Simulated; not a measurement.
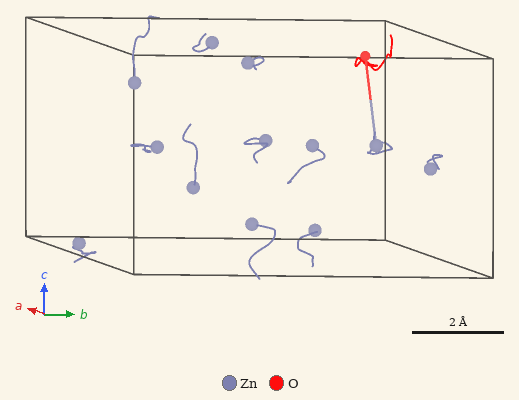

Molecular dynamics of Zn with an interstitial O (13 atoms in the cell), 300 fs long. It starts from the last geometry of an earlier run, with fresh velocities. Lines trace each atom's path, in the colour of its element; spheres stand at the starting positions. Seen from a free direction in the simulation cell.

All numbers below come from DFT PBE, scalar-relativistic, plane waves, PAW. Settings: plane-wave cutoff 420 eV; k-point mesh 2 × 2 × 2; Fermi-Dirac smearing 0.15 eV; low-accuracy preset; Nosé-Hoover thermostat (NVT); set temperature 1260 K; time step 1.5 fs; thermostat time 100.0 fs.

Input
```yaml
accuracy: low
crystal:
  lattice:
    - [5.32, 0.0, 0.0]
    - [-3.99, 6.910883, 0.0]
    - [0.0, 0.0, 4.93696]
  atoms:
    - { symbol: Zn, position: [0.10478723, 0.03416638, -0.14367378] }
    - { symbol: Zn, position: [0.08164025, 0.19047155, 0.38516292] }
    - { symbol: Zn, position: [0.01186403, 0.32159782, -0.03208958] }
    - { symbol: Zn, position: [0.13675404, 0.53860428, 0.57327129] }
    - { symbol: Zn, position: [-0.04284528, 0.61580327, 0.07349648] }
    - { symbol: Zn, position: [0.18434895, 0.88134293, 0.46416184] }
    - { symbol: Zn, position: [0.56278531, 0.01685223, 0.04509023] }
    - { symbol: Zn, position: [0.630546, 0.25443724, 0.47571984] }
    - { symbol: Zn, position: [0.49770344, 0.36763373, -0.02286499] }
    - { symbol: Zn, position: [0.668174, 0.56771576, 0.50388662] }
    - { symbol: Zn, position: [0.42310406, 0.63141133, 0.13830966] }
    - { symbol: Zn, position: [0.64814262, 0.86899725, 0.49012987] }
    - { symbol: O, position: [0.71632442, 0.85902516, 0.88664771] }
basis:
  ecutwfc: 420.0
kpoints:
  mp_grid: { grid: [2, 2, 2] }
hamiltonian:
  xc: pbe
scf:
  occupations: { method: fermi_dirac, width: 0.15 }
  lower_state_search: "off"
  convergence: { dr2_threshold: 0.001 }
  max_iter: 74
md:
  timestep: 1.5
  n_steps: 200
  ensemble: nvt_nose_hoover
  temperature: 1260.0
  initial_velocities: maxwell_boltzmann
  seed: 842629
  nose_hoover: { tau: 100.0, chain_length: 1 }
```

Launched with:
```bash
dft run input.yaml --threads 1 --pin off --max-ram 3072MiB --backend cpu --events-out ev --progress --plain --runs-dir out
```

Describe the motion.

Answer. Root-mean-square distances from the starting positions over the second half, with the common drift of all atoms taken out: Zn 0.77 Å, O 0.56 Å. Against the typical shortest distance between atoms in the first frame, about 2.3 Å these are large excursions, but over 300 fs one can't yet tell strong vibration from the start of diffusion. Over the second half the temperature averages 1157 K (spread ±142 K). The potential energy in the second half lies on average 20.3 meV per atom above the first frame. The self-consistency threshold is loose, so the forces are noisy.

Limits of the set-up: the k-point mesh may be coarse for a cell with partly filled bands; the program's low-accuracy preset was used; the periodic images lie only 4.9 Å apart, so the values are limited by the cell's size.

Cost: 6.6 min on 1 thread of Intel(R) Xeon(R) Platinum 8488C (Sapphire Rapids), on a shared host, peak memory 0.58 GiB.
